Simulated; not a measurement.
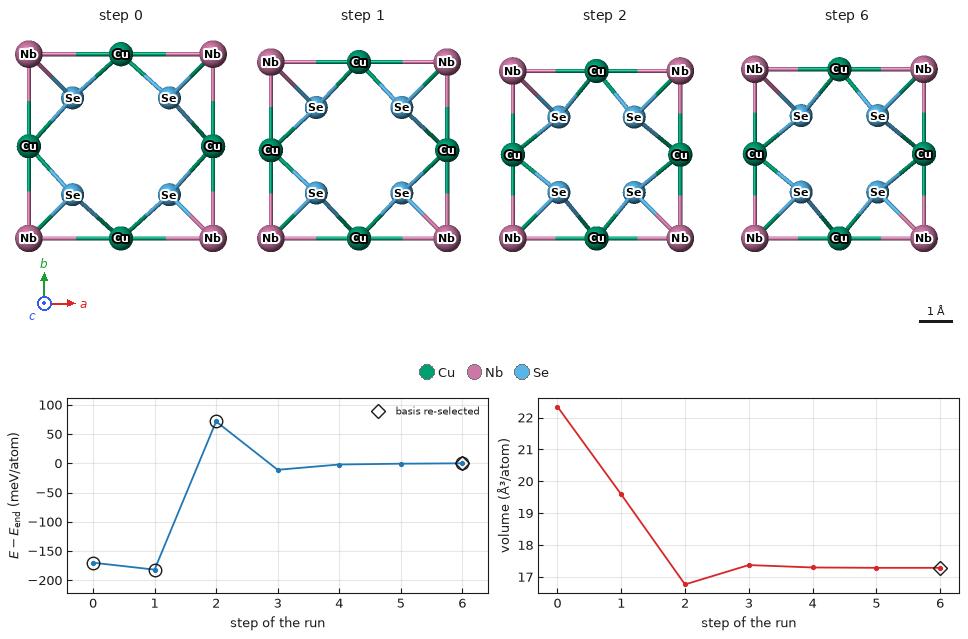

Frames of a relaxation of crystalline NbCu$_{3}$Se$_{4}$ (a generated structure, set up in P-43m), marked on the history of the run. Style: ball-and-stick. Shown: the cell of the calculation, along the c axis.

The start is a swapped structure.

Theory: DFT, PAW plane waves, r2SCAN.

The input:
```yaml
crystal:
  lattice:
    - [5.633228, 0.0, 0.0]
    - [0.0, 5.633228, 0.0]
    - [0.0, 0.0, 5.633228]
  atoms:
    - { symbol: Cu, position: [0.5, 0.0, 0.0] }
    - { symbol: Cu, position: [0.0, 0.5, 0.0] }
    - { symbol: Cu, position: [0.0, 0.0, 0.5] }
    - { symbol: Nb, position: [0.0, 0.0, 0.0] }
    - { symbol: Se, position: [0.2372, 0.2372, 0.2372] }
    - { symbol: Se, position: [0.2372, 0.7628, 0.7628] }
    - { symbol: Se, position: [0.7628, 0.7628, 0.2372] }
    - { symbol: Se, position: [0.7628, 0.2372, 0.7628] }
  symmetry: { tolerance: 0.0003 }
kpoints:
  mp_grid: { grid: [5, 5, 5], shift: [0, 0, 0] }
magnetization:
  spin_polarized: false
scf:
  occupations: { method: fermi_dirac }
  lower_state_search: "off"
hamiltonian:
  pseudopotentials: { kind: paw }
  xc: r2scan
basis:
  ecutwfc: 500
  fft_grid_basis: typed
relax:
  max_steps: 80
  cell: { p_target: 20.0 }
  f_tol: 0.03
output:
  forces: true
  stress: true
  eigenvalues: true
  bader: true
  populations: true
  elf: true
  write_potential: true
  volumetric_format: npy
  dos:
    e_range: [-12, 8]
    de: 0.05
    projected: { site_lists: { Cu: [Cu], Nb: [Nb], Se: [Se] } }
  write_density: true
checkpoint:
  read: saved_state
```

Launched with:
```bash
dft run input.yaml --threads 2 --pin off --max-ram 2560MiB --backend cpu --events-out ev --progress --plain --runs-dir out
```

### Describe the path.

After 5 accepted moves (6 points after the start) the energy has risen by 170 meV per atom. With the target pressure of 20 GPa, the enthalpy E + pV changes by −462 meV per atom. The largest force component goes from 1.6 to 0.0019 eV/Å. The pressure goes from 8.79 to 19.99 GPa. The SCF was repeated once at an unchanged geometry on a basis and grid sized afresh for the cell, which shifted the energy by 0.7 meV per atom at most. The largest moves relative to the cell, 0.33 Å, are those of Se5, Se6, Se7 and Se8. Se5 goes along [1 1 1]. Cu and Nb stay in place. Cell: a = b = c 5.633 → 5.171 Å (−8.2 %). Volume −22.6 %. Near-neighbour distances that change, for instance: Se5–Se6 4.187 → 3.308 Å, Cu1–Nb4 2.817 → 2.586 Å, Nb4–Se5 2.314 → 2.453 Å, Cu1–Se5 2.401 → 2.319 Å. Among the angles between lasting bonds that change: Se5–Cu1–Se6 103.8° → 119.4°, Cu1–Se7–Cu2 112.1° → 104.1°, Cu1–Se7–Nb4 73.3° → 65.5°. The space group stays P-43m (No. 215). The run took roughly 12 core-minutes on a shared host. From step 0 to 1: Se atoms move most (0.19 Å), volume −12.3 %, energy −11.8 meV per atom. From step 1 to 2: Se atoms move most (0.16 Å), volume −14.4 %, energy +253 meV per atom. From step 2 to 6: volume +3.1 %, energy −71.6 meV per atom.

```
step  E − E(0), meV/atom  largest force component, eV/Å  pressure, GPa  volume, Å³/atom                      note
   0                0.00                         1.6455           8.79           22.345                          
   1              -11.84                         0.5096          11.00           19.589                          
   2              241.50                         0.1554          25.03           16.764                          
   3              158.83                         0.0758          19.88           17.372                          
   4              167.89                         0.0269          20.10           17.296                          
   5              169.26                         0.0017          20.02           17.285                          
   6              169.94                         0.0019          19.99           17.285  same geometry, new basis
```
